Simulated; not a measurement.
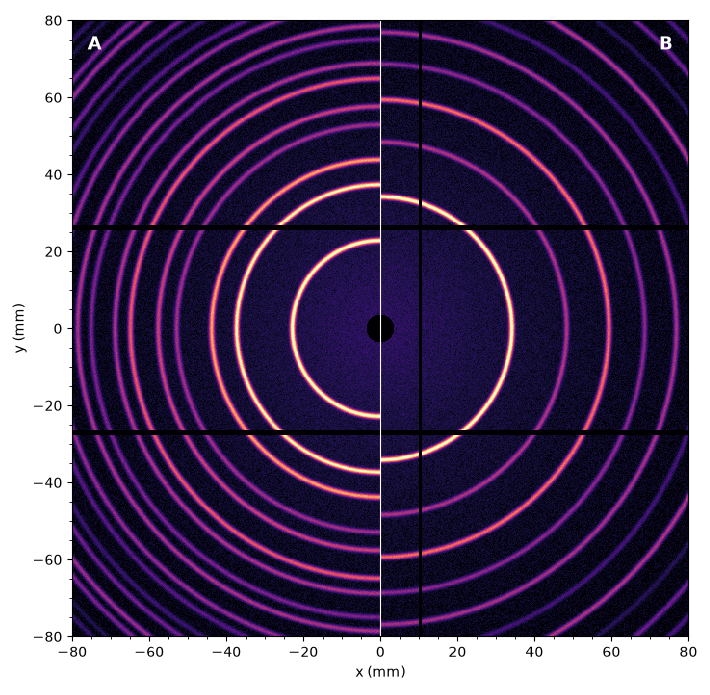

Simulated X-ray powder rings on a flat area detector normal to the beam: λ = 0.1665 Å, sample-to-detector distance 540 mm, axes in mm from the beam centre, for a fine-grained powder without texture. Kinematic intensities with B = 0.3 Å² for all atoms, without absorption; brightness goes as intensity to the power 0.5, clipped at the top, with counting noise. Reflections closer than the ring width show as one ring. The left and right halves show two different samples, each scaled to its strongest ring.

Structure 1:
```
In
1.0
     6.82643    0.00000    0.00000
     0.00000    6.82643    0.00000
     0.00000    0.00000    6.82643
In
8
Cartesian
  5.1198 5.1198 5.1198
  0.0000 3.4132 0.0000
  5.1198 1.7066 1.7066
  0.0000 0.0000 3.4132
  1.7066 5.1198 1.7066
  3.4132 3.4132 3.4132
  1.7066 1.7066 5.1198
  3.4132 0.0000 0.0000
```

Structure 2:
Space group Im-3m (No. 229). a = 3.727 Å, b = 3.727 Å, c = 3.727 Å, α = 90.00°, β = 90.00°, γ = 90.00°
| atom | site | symmetry | x | y | z |
| --- | --- | --- | --- | --- | --- |
| In | 2a | m-3m | 0.0000 | 0.0000 | 0.0000 |

Origins: 1, the end point of a relaxation with the program, DFT, revPBE, plane waves (420 eV) with PAW, scalar-relativistic; the starting structure was generated, so it need not be a known form of this composition; 2, the input geometry of an electronic-structure calculation (not necessarily at equilibrium); the starting structure was generated, so it need not be a known form of this composition.

Question: Which structure gives which half?

Answer: Half A is structure 1 (In): 111 at 22.8 mm (d = 3.94 Å), 220 at 37.3 mm (d = 2.41 Å), 311 at 43.8 mm (d = 2.06 Å), 400 at 52.9 mm (d = 1.707 Å).
Half B is structure 2 (In): 110 at 34.2 mm (d = 2.64 Å), 200 at 48.4 mm (d = 1.863 Å), 211 at 59.4 mm (d = 1.521 Å), 220 at 68.6 mm (d = 1.318 Å).

Cost: of two timed runs behind this, the shorter took 1.2 s of wall time and the longer 4.9 s, on 2 threads (processor not recorded). Of these: revPBE relaxation, 4.9 s. The program was a development build.
